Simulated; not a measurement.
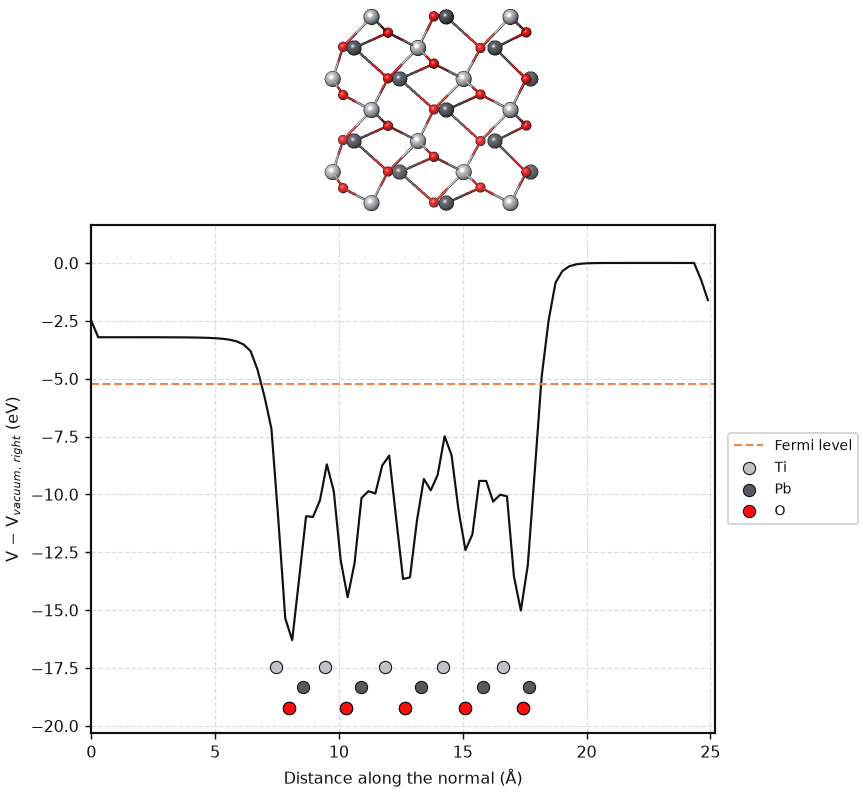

Plane-averaged electrostatic potential energy of an electron across the slab; circles at the bottom mark the heights of the atoms (positions after relaxation). The structure is drawn too.

Structure: a (111) slab cut from TiPbO3 (Pm-3m), ended by PbO₃ above and Ti below, 25 atoms in the cell.

DFT PBEsol, scalar-relativistic, plane waves, PAW, no spin polarisation, 6×6×1 k mesh, 420 eV cutoff, Gaussian smearing of 0.05 eV.

Read off the work function of each face.

The work function is 5.23 eV at the right face and 2.02 eV at the left.

Do the two faces differ, and what does that say about the slab's dipole?

The vacuum level is 3.21 eV higher at the right than at the left, so the slab carries a dipole along its normal; the ramp in the vacuum, at or near the edge of the plot, is the dipole correction that keeps each side flat.

Spin-orbit coupling is left out, which matters for Pb.

Cost: the PBEsol relaxation behind this (25 atoms in its input) took 5.5 min on 4 threads of Arm Neoverse V2, with a peak memory of 2.2 GiB. The host was shared, so the time is rough. The program was a development build.
